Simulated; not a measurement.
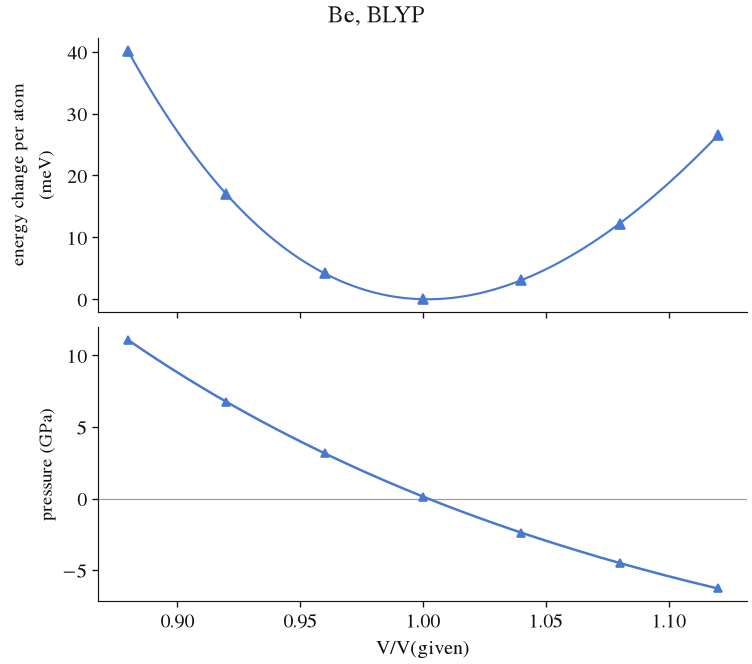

Calculation: plane-wave DFT, scalar-relativistic PAW made under PBE with cores redone for the functional, no dispersion; the given relaxed cell is scaled uniformly, energy at zero smearing counts from the unscaled cell, pressure at the given Fermi-Dirac smearing is positive in compression. Level: BLYP, no spin polarisation.

- wave cutoff: 420 eV
- smearing width: 0.1 eV
- k mesh: 16×16×16

Cell as given: a = 2.191 Å, b = 2.191 Å, c = 2.191 Å, α = 90.00°, β = 90.00°, γ = 90.00°; 1 atom.

Caption: Energy change per atom and pressure against V/V(given) for Be, space group Pm-3m (No. 221).

V(given) is 10.51 Å³/atom.

A third-order Birch–Murnaghan fit gives V0 = 10.53 Å³/atom, B0 = 68.4 GPa and B′ = 3.4. The energy change per atom is 40.18 meV at V/V(given) 0.88 and 26.50 meV at 1.12; the lowest computed point is at V/V(given) 1.00 (0.00 meV), and no other minimum shows. The pressure falls from 11.08 GPa at V/V(given) 0.88 to −6.28 GPa at 1.12, and changes sign near 1.00.

One of the inputs:
```
crystal:
  lattice:
    - [2.1610861437, 0.0, 0.0]
    - [0.0, 2.1610861437, 0.0]
    - [0.0, 0.0, 2.1610861437]
  atoms:
    - { symbol: Be, position: [0.0, 0.0, 0.0] }
hamiltonian:
  xc: blyp
  pseudopotentials:
    kind: paw
    paw:
      Be: "pseudopotentials/Be.paw"
basis:
  ecutwfc: 420
  fft_grid_basis: typed
kpoints:
  mp_grid: { grid: [16, 16, 16], shift: [0, 0, 0] }
magnetization:
  spin_polarized: false
scf:
  occupations: { method: fermi_dirac, width: 0.1 }
  lower_state_search: "off"
output:
  stress: true
  write_density: true
  write_potential: true
  elf: true
  volumetric_format: npy
```

Cost: 7 timed runs behind this (BLYP equation of state) took 0.51 to 0.72 s of wall time each (median 0.7 s), on 2 threads (processor not recorded). The program was a development build.
